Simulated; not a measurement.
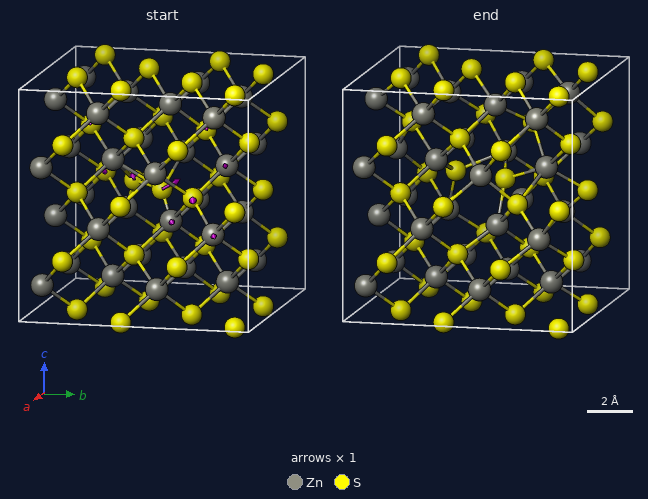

The structure of a defect cell of composition Zn₃₂S₃₃ (cell charge −2) before (left) and after (right) a relaxation, at one scale. The purple arrows give the displacements, at their true length.

A ball-and-stick model of the cell of the calculation (origin shifted), seen slightly off an axis.

Theory: DFT, PBEsol, PAW, plane waves. Settings: plane-wave cutoff 420 eV; k-point mesh 1 × 1 × 1; mesh shifted by (0.25, 0.25, 0.25); no spin polarisation; atoms relaxed in a fixed cell; force threshold 0.03 eV/Å; at most 80 steps.

### Summarise the run.

The largest move is that of an S atom, 1.01 Å along [−1 3 2]. Largest moves by element: S 1.01 Å, Zn 0.37 Å. The lattice vectors keep their values. Some distances before and after: S–Zn 3.473 → 2.271 Å, S–Zn 1.521 → 2.190 Å, S–Zn 1.558 → 2.184 Å, S–Zn 2.621 → 3.244 Å. New near contacts form, among them: S–Zn (3.47 → 2.27 Å). Bond angles that change, for instance: S–Zn–S 110.8° → 133.6°, S–Zn–S 121.2° → 99.2°, S–Zn–S 133.0° → 151.7°. After 12 geometry steps the energy has fallen by 15.755 eV per cell of the calculation. The largest force component goes from 32 to 0.022 eV/Å.

Limits of the set-up: the cell is charged, on a uniform background, and energies carry no finite-size correction.

Time and hardware: the PBEsol relaxation behind this (65 atoms in its input) needed 16 s of wall time on one NVIDIA GB300 GPU, with 8 threads of Arm Neoverse V2. Launch command: `dft run in.yaml --threads 8 --pin off --max-ram 118750MiB --runs-dir r --events-out ev --progress --plain --backend cuda --devices 0,`. The host was shared, so the time is rough. The program was a development build.
